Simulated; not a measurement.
System: WSe₂.

Computed with an electronic-structure code: relaxed lattice of one prototype by several density functionals, zero stress, symmetry kept, spin-unpolarised plane waves.

prototype 3R (MoS2) bulk; atoms in cell 3; periodic directions 3.

What does the calculation give for the volume per atom by functional? The cases: PBE-D4; r2SCAN+rVV10; PBE-D3(BJ).

PBE-D3(BJ) gives 19.863 Å³, PBE-D4 19.946 Å³ and r2SCAN+rVV10 20.711 Å³.

```
  functional  volume per atom (Å³)  lattice constant a (Å)  lattice constant c (Å)
      PBE-D4                19.946                   3.283                  19.228
r2SCAN+rVV10                20.711                   3.302                  19.739
  PBE-D3(BJ)                19.863                   3.284                  19.140
```

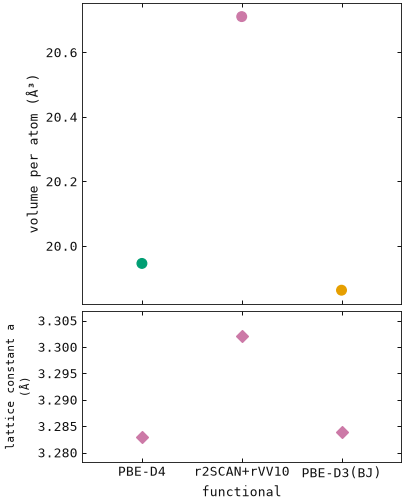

Timing: 3 timed runs behind this (inputs of 3 atoms) took 37 s to 1.9 min of wall time each, on 2 threads of Arm Neoverse V1. The hosts were shared, and the program was a development build.
